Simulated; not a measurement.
System: As2Ru.

```cif
data_structure
_symmetry_space_group_name_H-M 'P 1'
_symmetry_Int_Tables_number 1
_cell_length_a 4.0477
_cell_length_b 4.2360
_cell_length_c 8.5678
_cell_angle_alpha 60.357
_cell_angle_beta 58.555
_cell_angle_gamma 58.431
_cell_volume 101.70
loop_
_atom_site_label
_atom_site_type_symbol
_atom_site_fract_x
_atom_site_fract_y
_atom_site_fract_z
_atom_site_occupancy
As1 As 0.77400 0.73199 0.37527 1
As2 As 0.21866 0.24535 0.13938 1
Ru1 Ru 0.99624 0.98882 0.00733 1
As3 As 0.77396 0.73213 0.87522 1
As4 As 0.21888 0.24536 0.63930 1
Ru2 Ru 0.99633 0.98868 0.50730 1
```

Space group C2/m (the run itself found P1); a cell that goes back to a database of computed crystals (as listed there, or changed since), not necessarily the ambient phase; started from the Be2C-225 prototype, which need not be the ambient phase; changed on purpose from its base cell (shaken); computed without spin polarisation.

The calculation used DFT, PBEsol, plane waves, PAW.

What can the converged valence pseudo-density and electron localisation function tell about the bonding?

Answer. As–Ru (2.56 Å): the density is about 0.46 e/Å³ at the midpoint; the ELF is about 0.45 at the midpoint.

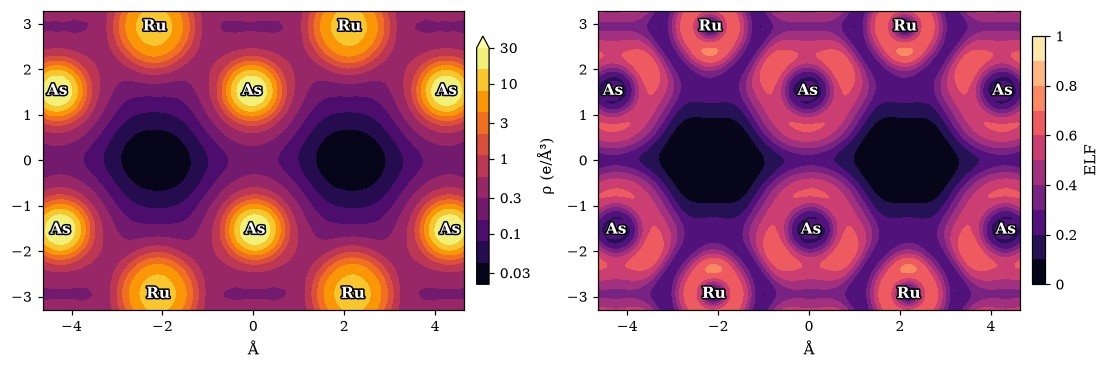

Computed valence pseudo-density and electron localisation function on the (11̄0) plane of the calculation cell, in this order. 

The PBEsol relaxation behind this (6 atoms in its input) took 3.6 min (wall time) on 2 threads of Arm Neoverse V2, with a peak memory of 0.69 GiB. Launch command: `dft run input.yaml --threads 2 --pin off --max-ram 2211MiB --backend cpu --events-out ev --progress --plain --runs-dir out`. The host was shared, so the time is rough. The program was a development build.
